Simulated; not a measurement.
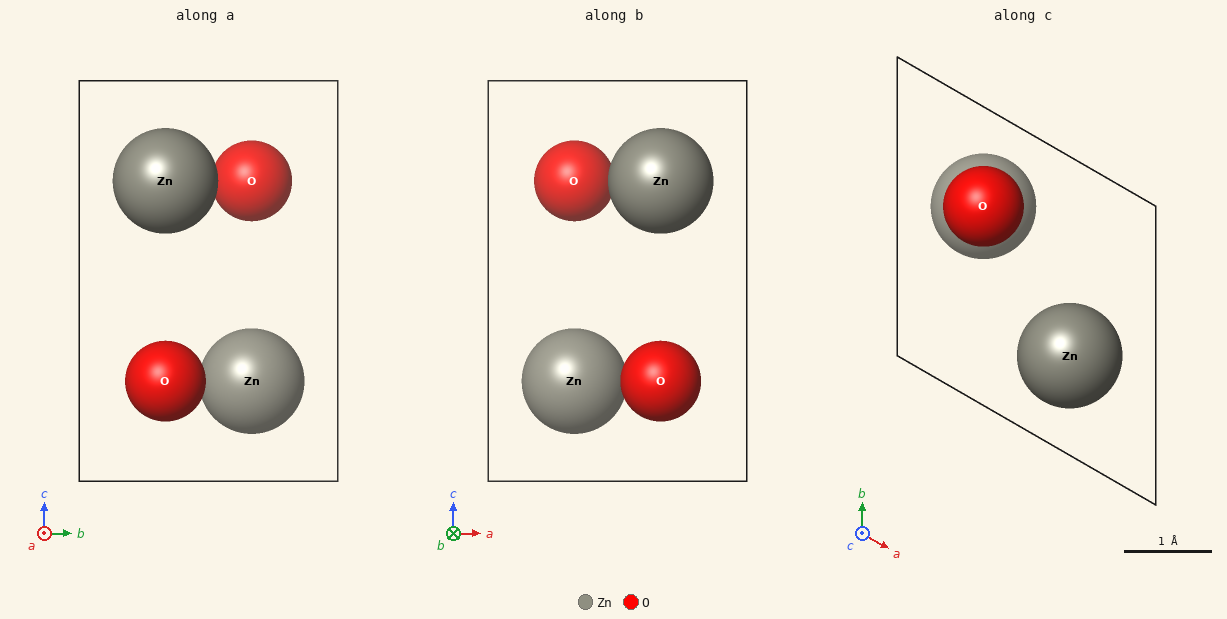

Crystal structure, spheres-only style, seen along the a axis, along the b axis and along the c axis. The box is the conventional unit cell; atoms on or close to its faces, edges and corners are drawn wherever they repeat.

Lattice parameters: a = 3.4443 Å, b = 3.4443 Å, c = 4.6180 Å, α = 90.000°, β = 90.000°, γ = 120.000°.

Question: Set out the cell and atoms as a CIF with its space group and independent sites.

Answer:
```cif
data_structure
_symmetry_space_group_name_H-M 'P 63/m m c'
_symmetry_Int_Tables_number 194
_cell_length_a 3.4443
_cell_length_b 3.4443
_cell_length_c 4.6180
_cell_angle_alpha 90.000
_cell_angle_beta 90.000
_cell_angle_gamma 120.000
_cell_volume 47.45
loop_
_atom_site_label
_atom_site_type_symbol
_atom_site_symmetry_multiplicity
_atom_site_Wyckoff_symbol
_atom_site_fract_x
_atom_site_fract_y
_atom_site_fract_z
_atom_site_occupancy
Zn1 Zn 2 c 0.3333 0.6667 0.2500 1
O1 O 2 d 0.6667 0.3333 0.2500 1
```

Starting structure: a structure type filled with these elements by a generator (whether the compound takes this form wasn't checked). The geometry was optimised with the program, DFT, PBE, plane waves, PAW.

Run time: the PBE relaxation behind this (4 atoms in its input) took 2.7 min of wall time on 2 threads (processor not recorded). Command: `dft run input.yaml --threads 2 --pin off --max-ram 2211MiB --backend cpu --events-out ev --progress --plain --runs-dir out`. The program was a development build.
